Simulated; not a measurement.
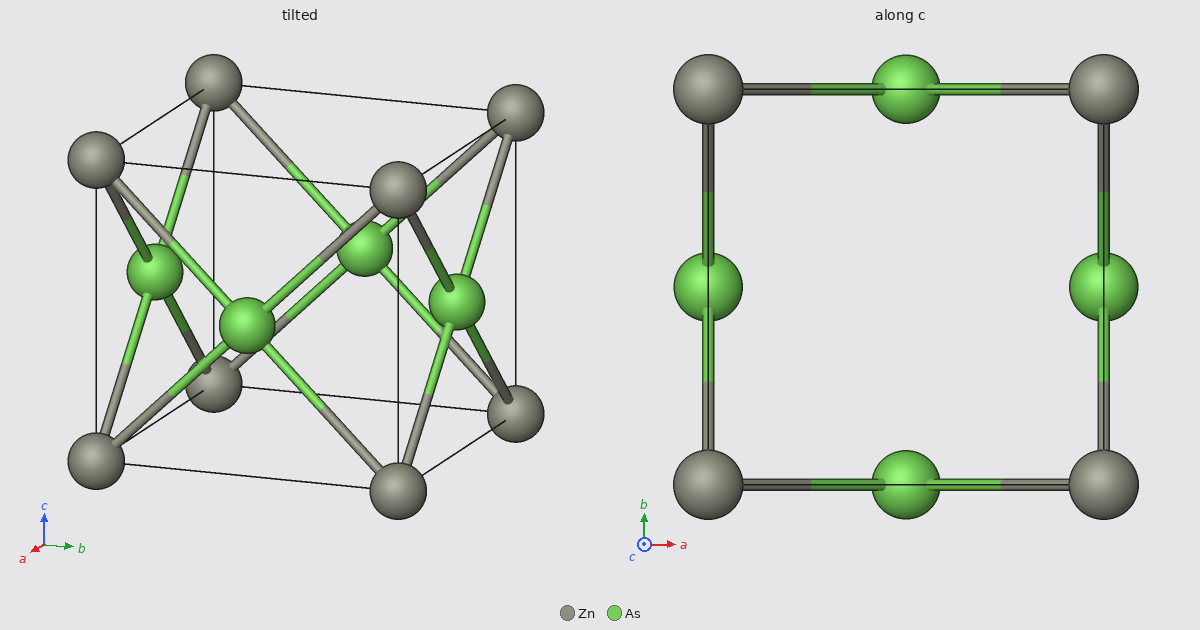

Ball-and-stick representation of a periodic structure, projected slightly off an axis and along the c axis. The edges of the conventional unit cell are marked. Cell: a = 3.99 Å, b = 3.99 Å, c = 3.83 Å, α = 90.00°, β = 90.00°, γ = 90.00°.

Origin of the cell: a structure type filled with these elements by a generator (whether the compound takes this form wasn't checked). Earlier steps of the study may have refined or changed the cell and positions. It was run through an electronic-structure code as a DFT input.

### Explain the picture.

The stoichiometry is ZnAs2. It belongs to space group P4/mmm (No. 123) and has a primitive tetragonal lattice. In the cell are 1 Zn, 2 As, which makes 1 formula unit. Zn bonds to eight As in a distorted cubic arrangement at about 2.8 Å. Each As atom has four Zn in a square planar arrangement at about 2.8 Å around it. The bonds build a three-dimensional framework.

Level of theory and settings: DFT PBE, scalar-relativistic, plane waves, PAW, wavefunction cutoff 420 eV, k-grid 12×12×12, Gaussian smearing of 0.1 eV, no spin polarisation.

### How large a gap does the method give, if there is one?

No gap: in this calculation bands cross the Fermi level.

### List the Bader charges.

Zn +0.46 e; As -0.23 e.

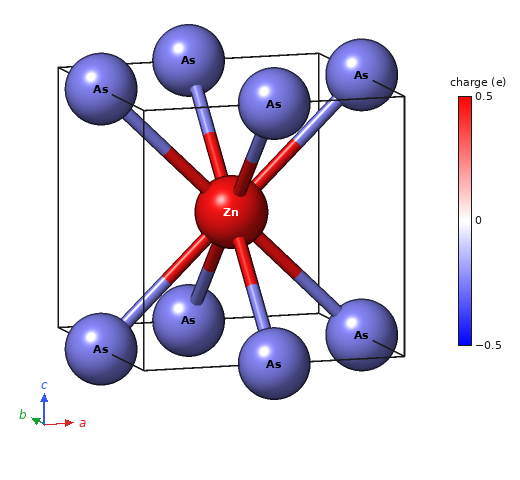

The atoms coloured by those charges. The run's cell of 3 atoms is drawn, so axes and origin can differ from the first picture.

### Is this an equilibrium geometry for the method given?

Yes. All forces vanish to within 0.01 eV/Å. The pressure is 0.0 GPa, close to zero.

Time and hardware: the PBE single point behind this (3 atoms in its input) took 38 s (wall time) on one thread of AMD EPYC 9R14 (Zen 4), with a peak memory of 0.65 GiB. Launch command: `dft run input.yaml --threads 1 --pin off --max-ram 2560MiB --backend cpu --events-out ev --progress --plain --runs-dir out`. The host was shared with other jobs. The program was a development build.
